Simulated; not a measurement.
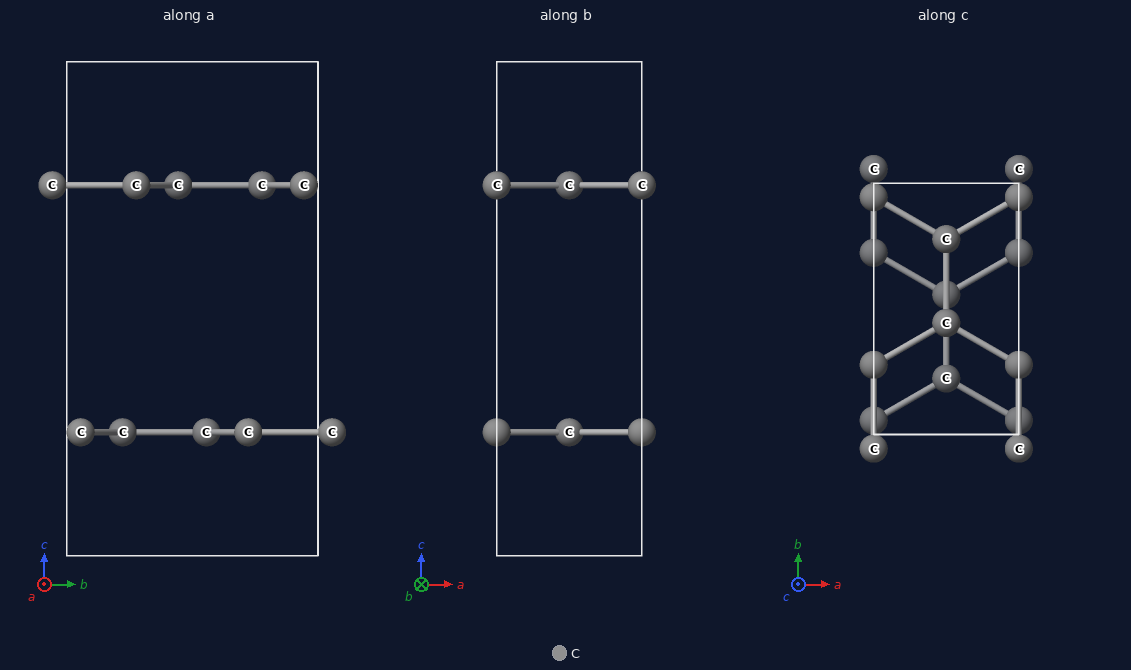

The figure gives a ball-and-stick picture of the atoms, viewed along the a axis, along the b axis and along the c axis. The conventional unit cell is outlined; an atom on or near a face, edge or corner is repeated at each equivalent position.

Lattice parameters: a = 2.4666 Å, b = 4.2724 Å, c = 8.3945 Å, α = 90.000°, β = 90.000°, γ = 90.000°.

Q: Write down what is shown as a CIF with its space group and independent sites, with free fractional coordinates to two decimals.

A:
```cif
data_structure
_symmetry_space_group_name_H-M 'C m c m'
_symmetry_Int_Tables_number 63
_cell_length_a 2.4666
_cell_length_b 4.2724
_cell_length_c 8.3945
_cell_angle_alpha 90.000
_cell_angle_beta 90.000
_cell_angle_gamma 90.000
_cell_volume 88.47
loop_
_atom_site_label
_atom_site_type_symbol
_atom_site_symmetry_multiplicity
_atom_site_Wyckoff_symbol
_atom_site_fract_x
_atom_site_fract_y
_atom_site_fract_z
_atom_site_occupancy
C1 C 4 c 0.50 0.22 0.25 1
C2 C 4 c 0.00 0.06 0.25 1
```

Origin of the cell: a structure type filled with this element by a generator (whether the element takes this form wasn't checked). A relaxation with the program, DFT PBE, scalar-relativistic, plane waves, PAW gave the geometry drawn.

Cost: the PBE cell relaxation behind this (4 atoms in its input) took 84 s on one thread of Arm Neoverse V2, with a peak memory of 0.35 GiB. Command: `dft run input.yaml --threads 1 --pin off --max-ram 2560MiB --backend cpu --events-out ev --progress --plain --runs-dir out`. The host was shared, so the time is rough. The program was a development build.
